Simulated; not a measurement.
**What a change does: single-point calculation on Sr₈Ti₈O₂₄**

System: Sr₈Ti₈O₂₄ (40 atoms in the cell).
Method of the first run: DFT, HSE06, PAW, plane waves.

The structure was built on a prototype by a generator; it need not be a known phase. Text and figures count atoms from 1; the logs count them from 0 in places.

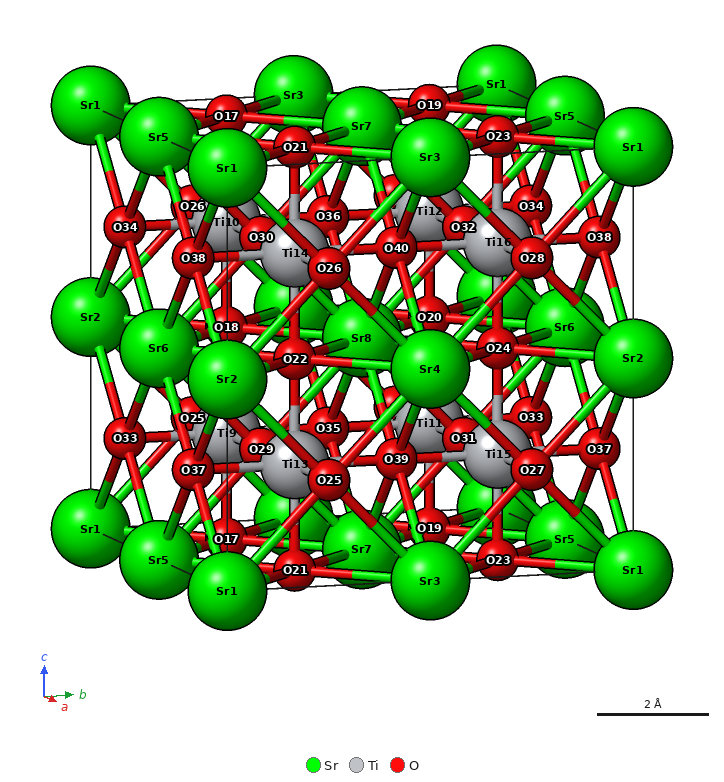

Figure 1. The structure (ball-and-stick view of the cell of the calculation, seen slightly off an axis; atoms are numbered from 1 in the order of the input).

**Input, the first run**
```yaml
crystal:
  lattice:
    - [7.782821, 0.000000, 0.000000]
    - [0.000000, 7.782821, 0.000000]
    - [0.000000, 0.000000, 7.782821]
  atoms:
    - { symbol: Sr, position: [0.000000, 0.000000, 0.000000] }
    - { symbol: Sr, position: [0.000000, 0.000000, 0.500000] }
    - { symbol: Sr, position: [0.000000, 0.500000, 0.000000] }
    - { symbol: Sr, position: [0.000000, 0.500000, 0.500000] }
    - { symbol: Sr, position: [0.500000, 0.000000, 0.000000] }
    - { symbol: Sr, position: [0.500000, 0.000000, 0.500000] }
    - { symbol: Sr, position: [0.500000, 0.500000, 0.000000] }
    - { symbol: Sr, position: [0.500000, 0.500000, 0.500000] }
    - { symbol: Ti, position: [0.250000, 0.250000, 0.250000] }
    - { symbol: Ti, position: [0.250000, 0.250000, 0.750000] }
    - { symbol: Ti, position: [0.250000, 0.750000, 0.250000] }
    - { symbol: Ti, position: [0.250000, 0.750000, 0.750000] }
    - { symbol: Ti, position: [0.750000, 0.250000, 0.250000] }
    - { symbol: Ti, position: [0.750000, 0.250000, 0.750000] }
    - { symbol: Ti, position: [0.750000, 0.750000, 0.250000] }
    - { symbol: Ti, position: [0.750000, 0.750000, 0.750000] }
    - { symbol: O, position: [0.250000, 0.250000, 0.000000] }
    - { symbol: O, position: [0.250000, 0.250000, 0.500000] }
    - { symbol: O, position: [0.250000, 0.750000, 0.000000] }
    - { symbol: O, position: [0.250000, 0.750000, 0.500000] }
    - { symbol: O, position: [0.750000, 0.250000, 0.000000] }
    - { symbol: O, position: [0.750000, 0.250000, 0.500000] }
    - { symbol: O, position: [0.750000, 0.750000, 0.000000] }
    - { symbol: O, position: [0.750000, 0.750000, 0.500000] }
    - { symbol: O, position: [0.000000, 0.250000, 0.250000] }
    - { symbol: O, position: [0.000000, 0.250000, 0.750000] }
    - { symbol: O, position: [0.000000, 0.750000, 0.250000] }
    - { symbol: O, position: [0.000000, 0.750000, 0.750000] }
    - { symbol: O, position: [0.500000, 0.250000, 0.250000] }
    - { symbol: O, position: [0.500000, 0.250000, 0.750000] }
    - { symbol: O, position: [0.500000, 0.750000, 0.250000] }
    - { symbol: O, position: [0.500000, 0.750000, 0.750000] }
    - { symbol: O, position: [0.250000, 0.000000, 0.250000] }
    - { symbol: O, position: [0.250000, 0.000000, 0.750000] }
    - { symbol: O, position: [0.250000, 0.500000, 0.250000] }
    - { symbol: O, position: [0.250000, 0.500000, 0.750000] }
    - { symbol: O, position: [0.750000, 0.000000, 0.250000] }
    - { symbol: O, position: [0.750000, 0.000000, 0.750000] }
    - { symbol: O, position: [0.750000, 0.500000, 0.250000] }
    - { symbol: O, position: [0.750000, 0.500000, 0.750000] }
kpoints:
  mp_grid: { grid: [1, 1, 1] }
hamiltonian:
  xc: hse06
scf:
  occupations: { method: fermi_dirac, width: 0.01 }
output:
  forces: true
  eigenvalues: true
  populations: true
  eigenstates: { kpoints: [[0, 0, 0]], e_range: [-6.0, 6.0], localisation: true }
```

Hardware: 8 CPU threads, shared host.

**Output, shortened to warnings, some set-up lines, iterations and results (the first run)**
```
Basis set: ecut = 420 eV, 9171 PW (Γ), exchange–correlation on 108×108×108 points (8 copies of the dense FFT grid, shifted against one another)
Symmetry: 384 space group operations
k-points: 1
Initial density: superposition of atomic densities (neutral atoms: chi_scale 0, normalization atom), corrected by the library's trained network
[...]
SCF iter   1: F=—  HF=-62029.675480 eV  |F-HF|=—  |Δ(HF+E_count)|=         —  Δρ=1.62e-2  dr2=1.39e0  ethr=1.77e-3  ⟨swp⟩=9.0  Hψ=835  notcnv=0
SCF iter   2: F=—  HF=-62029.426031 eV  |F-HF|=—  |Δ(HF+E_count)|=   2.49e-1  Δρ=5.49e-3  dr2=1.82e-1  ethr=4.35e-4  ⟨swp⟩=5.0  Hψ=440  notcnv=0
SCF iter   3: F=—  HF=-62029.393839 eV  |F-HF|=—  |Δ(HF+E_count)|=   3.22e-2  Δρ=1.39e-3  dr2=7.21e-3  ethr=2.30e-6  ⟨swp⟩=8.0  Hψ=983  notcnv=0  defer=2
SCF iter   4: F=-62029.392324 eV  HF=-62029.392311 eV  |F-HF|=1.31e-5  |Δ(HF+E_count)|=   1.53e-3  Δρ=2.45e-4  dr2=1.02e-4  ethr=2.25e-6  ⟨swp⟩=6.0  Hψ=476  notcnv=0  defer=2
SCF 1 stopped early in 4 iterations: F = -62029.392324 eV  dr2 = 1.02e-4
[... 7 lines ...]
SCF iter   1: F=—  HF=-62043.907258 eV  |F-HF|=—  |Δ(HF+E_count)|=         —  Δρ=7.58e-5  dr2=2.00e-5  ethr=7.09e-7  ⟨swp⟩=6.0  Hψ=456  notcnv=0
SCF iter   2: F=—  HF=-62043.907256 eV  |F-HF|=—  |Δ(HF+E_count)|=   2.14e-6  Δρ=2.67e-5  dr2=2.36e-6  ethr=5.33e-9  ⟨swp⟩=3.0  Hψ=422  notcnv=0
SCF iter   3: F=—  HF=-62043.907265 eV  |F-HF|=—  |Δ(HF+E_count)|=   8.48e-6  Δρ=1.10e-5  dr2=5.61e-7  ethr=4.70e-10  ⟨swp⟩=7.0  Hψ=569  notcnv=0
SCF iter   4: F=-62043.907265 eV  HF=-62043.907265 eV  |F-HF|=1.86e-8  |Δ(HF+E_count)|=   1.42e-7  Δρ=2.09e-6  dr2=4.04e-8  ethr=1.65e-10  ⟨swp⟩=3.0  Hψ=426  notcnv=0
SCF 3 converged in 4 iterations: F = -62043.907265 eV  dr2 = 4.04e-8
  Residual-converged pass: ⟨swp⟩=4.0  Hψ=442  notcnv=0  max |occ|·‖R‖ = 6.3e-6 eV (tolerance 6.7e-6 eV)  dr2=3.81e-8  dr2_onsite=2.05e-9  max |Δocc| = 0.0e0
hybrid outer 2: dexx = +9.566e-6 eV, tail = 1.33e-7 eV, Δε = 3.49e-3 eV (about 7.76e-5 eV left of the loop's levels)
NSCF: frozen V_eff on 1 k-points
hybrid SCF converged: 2 outer / 10 inner (+4 warm-up), last move |dexx| = 9.57e-6 eV, tail = 1.33e-7 eV
Stability not checked: this state was not tested for a lower state beside it, because the functional holds exact exchange (a hybrid, or Hartree-Fock), whose exchange loop this test does not read (fock_operator; see scf.lower_state_search)
Free energy (F): -62043.907265 eV
Harris-Foulkes:  -62043.907265 eV  (|F-HF|=1.86e-8)
Internal energy: -62043.907265 eV  (E = F + TS)
E sigma→0 (E₀):  -62043.907265 eV
Fermi energy:    10.726022 eV
--- Per-component energies (eV) ---
  E_band       = -2289.674328
  E_kinetic    = 8418.431633
  E_local      = -18849.234782  (includes V_loc(G=0)·N_el)
  E_nonlocal   = 2723.972220
  E_hartree    = 6573.280691
  E_xc         = -3188.345170
  E_vxc        = -3652.376894  (∫ρ·V_xc dr)
  E_exx        = -975.905698  (= α·E_x^exact, valence–valence)
  E_paw        = -33529.982256  (= ΣΔE_a)
  E_vpaw       = -2125.266646  (= ΣTr[D̂ρ^β])
  E_aug_tail   = 0.060979  (compensation charges beyond the density's cutoff)
  E_ewald      = -23211.193474
  E_core_change = -4.991463  (= ΣΔE_core)
  E_smearing   = -0.000000  (= −TS)
  E_closure    = 0.000055  (closes the sum)
  Σ components = -62043.907265   (vs F -62043.907265, Δ=7.28e-12)
--- Forces (eV/Å), atoms counted from 1 ---
  atom   1  Sr    -0.00000000     0.00000000    -0.00000000
  atom   2  Sr    -0.00000000     0.00000000    -0.00000000
  atom   3  Sr    -0.00000000     0.00000000    -0.00000000
  atom   4  Sr    -0.00000000     0.00000000    -0.00000000
  atom   5  Sr    -0.00000000     0.00000000    -0.00000000
  atom   6  Sr    -0.00000000     0.00000000    -0.00000000
  atom   7  Sr    -0.00000000     0.00000000    -0.00000000
  atom   8  Sr    -0.00000000     0.00000000    -0.00000000
  atom   9  Ti    -0.00000000    -0.00000000     0.00000000
  atom  10  Ti    -0.00000000    -0.00000000     0.00000000
  atom  11  Ti    -0.00000000    -0.00000000    -0.00000000
  atom  12  Ti    -0.00000000     0.00000000    -0.00000000
  atom  13  Ti    -0.00000000    -0.00000000     0.00000000
  atom  14  Ti     0.00000000    -0.00000000    -0.00000000
  atom  15  Ti    -0.00000000     0.00000000    -0.00000000
  atom  16  Ti     0.00000000    -0.00000000    -0.00000000
  atom  17  O     -0.00000000     0.00000000     0.00000000
  atom  18  O      0.00000000     0.00000000     0.00000000
[...]
```

For the second run the input was changed thus:
```diff
-  xc: hse06
+  xc: r2scan
```

How does the second run compare with the first run?

The total energies belong to different methods, so their difference says nothing on which is more stable or more accurate. The functional changes from HSE06 to r2SCAN. The SCF takes 8 iterations against 14. The default cutoff goes from 420 to 500 eV with the change. The plane waves at Γ go from 9171 to 11981.

**Output, shortened to warnings, some set-up lines, iterations and results (the second run)**
```
Basis set: ecut = 500 eV, 11981 PW (Γ), exchange–correlation on 240×240×240 points (64 copies of the dense FFT grid, shifted against one another)
Symmetry: 384 space group operations
k-points: 1
Initial density: superposition of atomic densities (neutral atoms: chi_scale 0, normalization atom), corrected by the library's trained network
[...]
SCF iter   1: F=—  HF=-62191.715987 eV  |F-HF|=—  |Δ(HF+E_count)|=         —  Δρ=3.22e-2  dr2=5.95e0  dr2_τ=2.61e0  ethr=1.77e-3  ⟨swp⟩=7.0  Hψ=905  notcnv=0  defer=4
SCF iter   2: F=—  HF=-62191.745943 eV  |F-HF|=—  |Δ(HF+E_count)|=   3.00e-2  Δρ=1.14e-2  dr2=2.17e-1  dr2_τ=2.23e-1  ethr=1.77e-3  ⟨swp⟩=3.0  Hψ=308  notcnv=0  defer=34
SCF iter   3: F=—  HF=-62191.733364 eV  |F-HF|=—  |Δ(HF+E_count)|=   1.26e-2  Δρ=4.52e-3  dr2=4.98e-2  dr2_τ=5.40e-3  ethr=6.77e-5  ⟨swp⟩=2.0  Hψ=292  notcnv=0  defer=34
SCF iter   4: F=—  HF=-62191.734349 eV  |F-HF|=—  |Δ(HF+E_count)|=   9.85e-4  Δρ=1.35e-3  dr2=3.43e-3  dr2_τ=8.29e-4  ethr=1.56e-5  ⟨swp⟩=3.0  Hψ=246  notcnv=0  defer=34
SCF iter   5: F=—  HF=-62191.734197 eV  |F-HF|=—  |Δ(HF+E_count)|=   1.52e-4  Δρ=1.73e-4  dr2=8.45e-5  dr2_τ=9.55e-6  ethr=1.07e-6  ⟨swp⟩=2.0  Hψ=288  notcnv=0  defer=34
SCF iter   6: F=—  HF=-62191.734312 eV  |F-HF|=—  |Δ(HF+E_count)|=   1.15e-4  Δρ=3.33e-5  dr2=4.18e-6  dr2_τ=7.65e-7  ethr=2.64e-8  ⟨swp⟩=2.0  Hψ=310  notcnv=0  defer=34
SCF iter   7: F=—  HF=-62191.734313 eV  |F-HF|=—  |Δ(HF+E_count)|=   1.38e-6  Δρ=1.17e-5  dr2=7.29e-7  dr2_τ=4.48e-8  ethr=1.31e-9  ⟨swp⟩=2.0  Hψ=300  notcnv=0  defer=34
SCF iter   8: F=-62191.734313 eV  HF=-62191.734313 eV  |F-HF|=1.05e-9  |Δ(HF+E_count)|=   6.12e-8  Δρ=8.69e-7  dr2=3.29e-9  dr2_τ=8.72e-10  ethr=3.13e-11  ⟨swp⟩=12.0  Hψ=1335 …
SCF 1 converged in 8 iterations: F = -62191.734313 eV  dr2 = 3.29e-9
NSCF: frozen V_eff on 1 k-points
SCF converged after 8 iterations
Free energy (F): -62191.734313 eV
Harris-Foulkes:  -62191.734313 eV  (|F-HF|=1.05e-9)
Internal energy: -62191.734313 eV  (E = F + TS)
E sigma→0 (E₀):  -62191.734313 eV
Fermi energy:    10.866874 eV
--- Per-component energies (eV) ---
  E_band       = -1886.948793
  E_kinetic    = 8431.529315
  E_local      = -18933.243336  (includes V_loc(G=0)·N_el)
  E_nonlocal   = 2752.678004
  E_hartree    = 6623.036616
  E_xc         = -3855.440051
  E_vxc        = -5076.668762  (∫ρ·V_xc dr)
  E_paw        = -33995.165258  (= ΣΔE_a)
  E_vpaw       = -2619.377232  (= ΣTr[D̂ρ^β])
  E_aug_tail   = 0.026401  (compensation charges beyond the density's cutoff)
  E_vtau       = 312.029058  (kinetic-family band-sum trace: ∫τ·v_τ [+ j·A + Jᵃ·Aᵃ] dr)
  E_ewald      = -23211.193474
  E_core_change = -3.962531  (= ΣΔE_core)
  E_smearing   = -0.000000  (= −TS)
  E_closure    = 0.000000  (closes the sum)
  Σ components = -62191.734313   (vs F -62191.734313, Δ=0.00e0)
--- Forces (eV/Å), atoms counted from 1 ---
  atom   1  Sr    -0.00000000     0.00000000     0.00000000
  atom   2  Sr    -0.00000000     0.00000000    -0.00000000
  atom   3  Sr    -0.00000000    -0.00000000     0.00000000
  atom   4  Sr    -0.00000000    -0.00000000    -0.00000000
  atom   5  Sr    -0.00000000     0.00000000     0.00000000
  atom   6  Sr    -0.00000000     0.00000000     0.00000000
  atom   7  Sr    -0.00000000    -0.00000000    -0.00000000
  atom   8  Sr    -0.00000000    -0.00000000    -0.00000000
  atom   9  Ti    -0.00000000     0.00000000    -0.00000000
  atom  10  Ti    -0.00000000     0.00000000    -0.00000000
  atom  11  Ti    -0.00000000     0.00000000     0.00000000
  atom  12  Ti    -0.00000000    -0.00000000     0.00000000
  atom  13  Ti    -0.00000000    -0.00000000     0.00000000
  atom  14  Ti    -0.00000000    -0.00000000     0.00000000
  atom  15  Ti    -0.00000000    -0.00000000     0.00000000
  atom  16  Ti    -0.00000000     0.00000000     0.00000000
  atom  17  O      0.00000000    -0.00000000    -0.00000000
  atom  18  O      0.00000000    -0.00000000     0.00000000
  atom  19  O      0.00000000     0.00000000     0.00000000
  atom  20  O      0.00000000     0.00000000     0.00000000
  atom  21  O      0.00000000    -0.00000000    -0.00000000
  atom  22  O      0.00000000    -0.00000000    -0.00000000
  atom  23  O      0.00000000    -0.00000000     0.00000000
  atom  24  O      0.00000000    -0.00000000    -0.00000000
  atom  25  O      0.00000000     0.00000000    -0.00000000
  atom  26  O      0.00000000     0.00000000     0.00000000
  atom  27  O      0.00000000    -0.00000000     0.00000000
  atom  28  O      0.00000000    -0.00000000     0.00000000
[...]
```

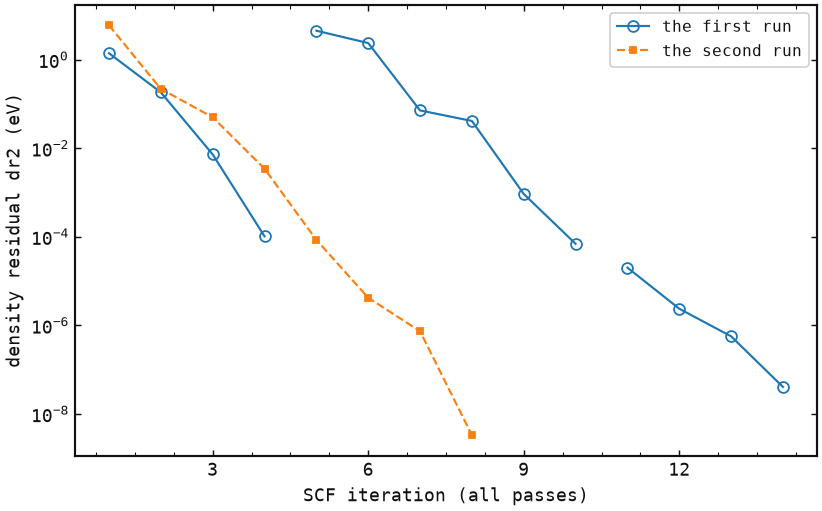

Figure 2. Convergence of the two runs: density residual dr2 against the SCF iteration. A break in a curve parts two SCF passes. The first run takes 14 iterations in all, and the second run takes 8.

**The two runs side by side**

| quantity | the first run | the second run |
| --- | --- | --- |
| outcome | converged | converged |
| free energy per atom (eV) | −1551.0977 | −1554.7934 |
| largest force (eV/Å) | 0.000 | 0.000 |
| SCF iterations | 14 | 8 |
| irreducible k-points | 1 | 1 |
| plane waves at Γ | 9171 | 11981 |
| wall time (shared host) | 8.5 s | 3.2 s |

For both runs: The k-point mesh may be coarse for a cell of this size, so the results may not be converged.
